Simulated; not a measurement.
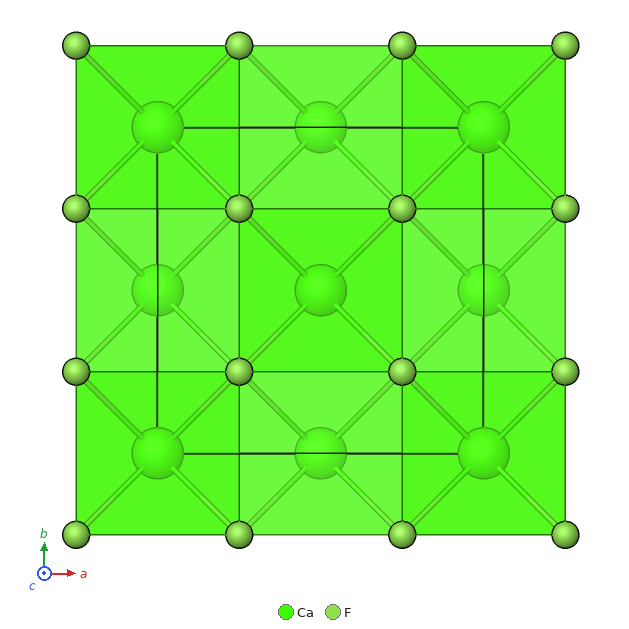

This polyhedral model is shown along the c axis. The conventional unit cell is outlined; an atom on or near a face, edge or corner is repeated at each equivalent position. Some neighbours outside the box are added.

Cell dimensions are a = 5.448 Å, b = 5.448 Å, c = 5.448 Å, α = 90.00°, β = 90.00°, γ = 90.00°.

Pairs joined by sticks: Ca–F up to 2.97 Å (cut-off distances).

The composition is CaF2.

> Identify the Bravais lattice.

Face-centred cubic.

> What does the coordination shell of F look like?

Each F has four Ca in a tetrahedral arrangement at about 2.4 Å.

> To which atoms is each Ca bonded?

Eight F in a cubic arrangement at about 2.4 Å.

> Describe the polyhedral units and how they are joined.

The polyhedra are CaF8 cubes; they share edges.

The initial geometry was a structure type known for this compound. The cell was then set to another volume. It went into a calculation with the program.

Time and hardware: the PBEsol single point behind this (3 atoms in its input) took 1.1 s on 4 threads (processor not recorded). Command: `dft run input.yaml --threads 4 --pin off --max-ram 4096MiB --backend cpu --events-out ev --progress --plain --runs-dir out`. The program was a development build.
